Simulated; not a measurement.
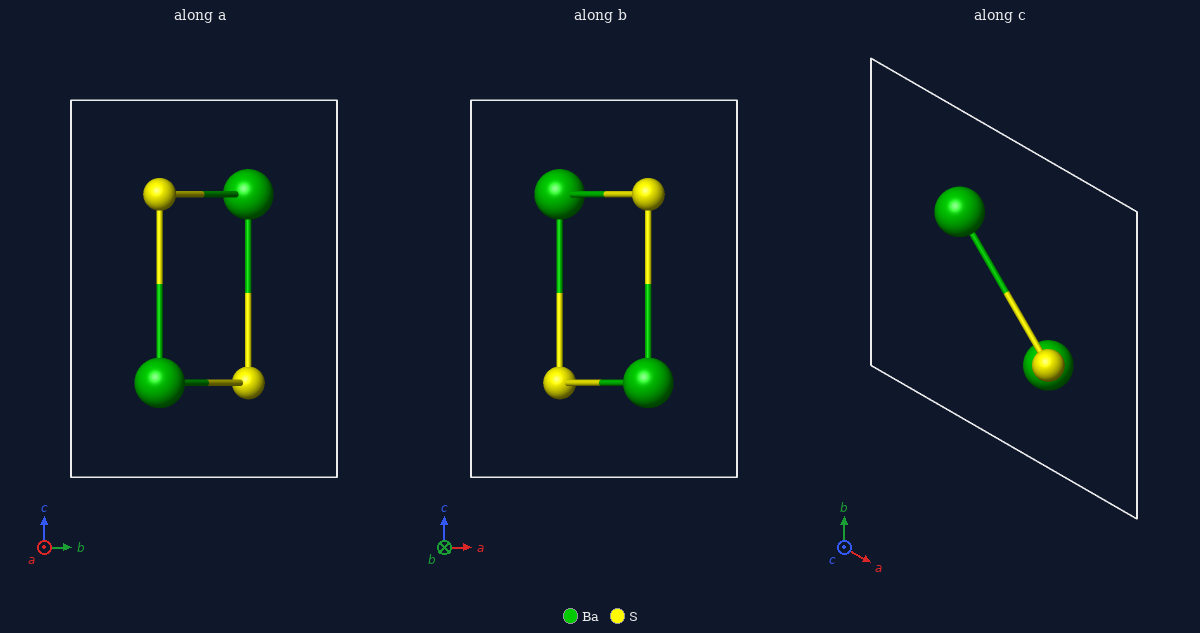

Crystal structure, ball-and-stick style, seen along the a axis, along the b axis and along the c axis. The lines enclose the conventional unit cell; boundary atoms appear with their images.

Lattice parameters: a = 5.1994 Å, b = 5.1994 Å, c = 6.3833 Å, α = 90.000°, β = 90.000°, γ = 120.000°.

Question: Convert the drawing into a CIF in P1 with every atom of the cell.

Answer:
```cif
data_structure
_symmetry_space_group_name_H-M 'P 1'
_symmetry_Int_Tables_number 1
_cell_length_a 5.1994
_cell_length_b 5.1994
_cell_length_c 6.3833
_cell_angle_alpha 90.000
_cell_angle_beta 90.000
_cell_angle_gamma 120.000
_cell_volume 149.45
loop_
_atom_site_label
_atom_site_type_symbol
_atom_site_fract_x
_atom_site_fract_y
_atom_site_fract_z
_atom_site_occupancy
Ba1 Ba 0.3333 0.6667 0.7500 1
Ba2 Ba 0.6667 0.3333 0.2500 1
S1 S 0.3333 0.6667 0.2500 1
S2 S 0.6667 0.3333 0.7500 1
```

The initial geometry was a structure type filled with these elements by a generator (whether the compound takes this form wasn't checked). The cell was then strained or its atoms displaced on purpose. It was run through an electronic-structure code as a DFT input.

Time and hardware: the r2SCAN single point behind this (4 atoms in its input) needed 3.8 s of wall time on 4 threads (processor not recorded). The program was a development build.
